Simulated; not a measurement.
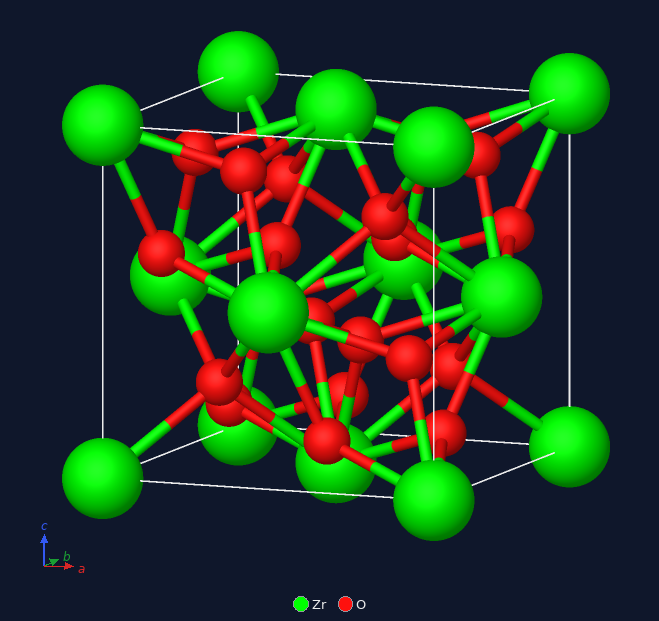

The crystal in a ball-and-stick representation, seen slightly off an axis. Atoms at the boundary of the conventional unit cell (the box) are drawn once for each face, edge or corner they touch. Cell: a = 5.94 Å, b = 5.94 Å, c = 5.94 Å, α = 90.00°, β = 90.00°, γ = 90.00°.

The model was built from a structure type filled with these elements by a generator (whether the compound takes this form wasn't checked). Earlier steps of the study may have refined or changed the cell and positions. It went into a calculation with the program.

In words:

Its composition is ZrO5. It is face-centred cubic, space group F-43m (No. 216). The cell has 24 atoms, namely 4 Zr, 20 O. The coordination shell of Zr holds 16 O at about 2.5 to 2.6 Å. O takes two kinds of site: 4c with four Zr in a tetrahedral arrangement at about 2.6 Å; 16e with three Zr at about 2.5 Å. The bonds build a three-dimensional framework.

Level of theory: DFT PBE, scalar-relativistic, plane waves, PAW. Settings were cutoff 420 eV, k-points about 0.15 Å⁻¹ apart, Gaussian smearing of 0.1 eV, no spin polarisation.

What does the calculation say: metal or gapped?

No gap: in this calculation bands cross the Fermi level.

How are the electrons shared out in a Bader analysis?

Zr +2.58 e; O -0.81 to -0.44 e.

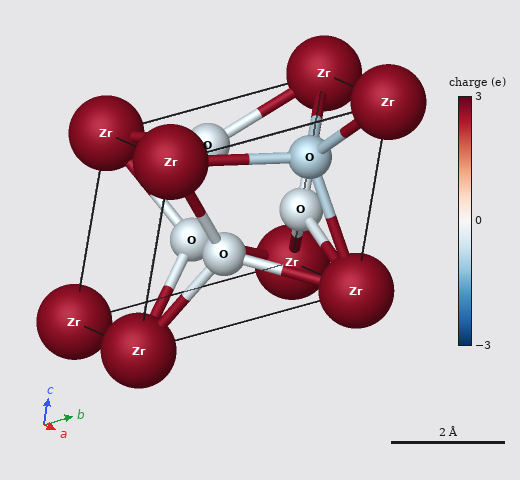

The atoms coloured by those charges. The run's cell of 6 atoms is drawn, so axes and origin can differ from the first picture.

Does the calculation find this structure at rest?

Yes. All forces vanish to within 0.01 eV/Å. The pressure is 0.0 GPa, close to zero.

Cost: the PBE single point behind this (6 atoms in its input) took 68 s (wall time) on one thread of Arm Neoverse V1, with a peak memory of 0.41 GiB. Command: `dft run input.yaml --threads 1 --pin off --max-ram 2560MiB --backend cpu --events-out ev --progress --plain --runs-dir out`. The host was shared, and the program was a development build.
